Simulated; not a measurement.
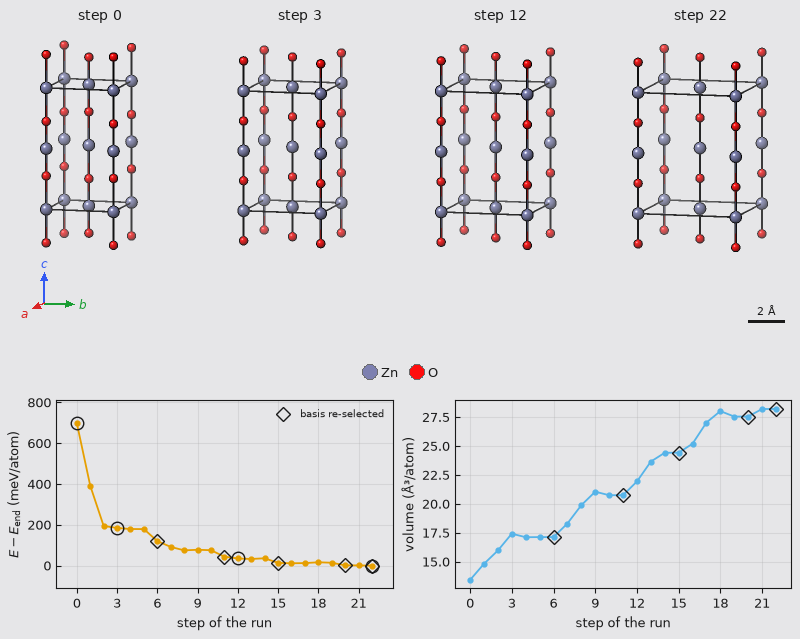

Frames of a relaxation of solid ZnO (a generated structure, set up in I4/mmm) (coarse preliminary run), marked on the history of the run. The picture is a ball-and-stick view of the conventional cell (2 times the calculation's cell), seen slightly off an axis. Lengths and directions refer to the drawn axes.

Theory: DFT PBE, scalar-relativistic, plane waves, PAW.

The input:
```yaml
crystal:
  lattice:
    - [-1.96874192, 1.96874192, 3.46549398]
    - [1.96874192, -1.96874192, 3.46549398]
    - [1.96874192, 1.96874192, -3.46549398]
  atoms:
    - { symbol: Zn, position: [0.0, 0.0, 0.0] }
    - { symbol: Zn, position: [0.5, 0.5, 0.0] }
    - { symbol: O, position: [0.27551391, 0.27551391, 0.0] }
    - { symbol: O, position: [0.72448609, 0.72448609, 0.0] }
basis:
  ecutwfc: 420
kpoints:
  mp_grid: { grid: [6, 6, 6] }
hamiltonian:
  xc: pbe
scf:
  occupations: { method: gaussian, width: 0.1 }
  lower_state_search: "off"
output:
  forces: true
  stress: true
  eigenvalues: true
relax:
  adjacent_minimum: "off"
  f_tol: 0.04
  max_steps: 70
  cell: { stress_tol: 0.4 }
```

Launched with:
```bash
dft run input.yaml --threads 1 --pin off --max-ram 2560MiB --backend cpu --events-out ev --progress --plain --runs-dir out
```

> Describe the path.

Over 17 accepted moves (22 points after the start) the energy falls by 698 meV per atom. The largest force component goes from 8.5 to under 0.0001 eV/Å. The pressure goes from 24.02 to 0.31 GPa. The SCF was repeated 5 times at an unchanged geometry on a basis and grid sized afresh for the cell, which shifted the energy by 58.8 meV per atom at most. The largest moves relative to the cell, 0.18 Å, are those of O3 and O4. O4 goes along +c. Zn stays in place. The volume changes by +110.0 %, with a = b 3.937 → 5.716 Å (+45.2 %), c 6.931 → 6.908 Å (−0.3 %). Among the contacts that change: Zn1–O3 1.910 → 1.727 Å, Zn2–O3 1.556 → 1.727 Å. The space group (tolerance 0.01 Å) goes from I4/mmm (No. 139) to P4/mmm (No. 123). Energy changes below include the shifts from bases selected anew. From step 0 to 3: O atoms move most (0.17 Å), volume +29.8 %, energy −513 meV per atom. From step 3 to 12: volume +25.9 %, energy −150 meV per atom. From step 12 to 22: volume +28.6 %, energy −35.2 meV per atom.

A run of the PBE cell relaxation behind this (4 atoms in its input) took 4 min on one thread of Intel Xeon at 2.5 GHz (Skylake/Cascade Lake), with a peak memory of 0.42 GiB. The host was shared with other jobs. The program was a development build.
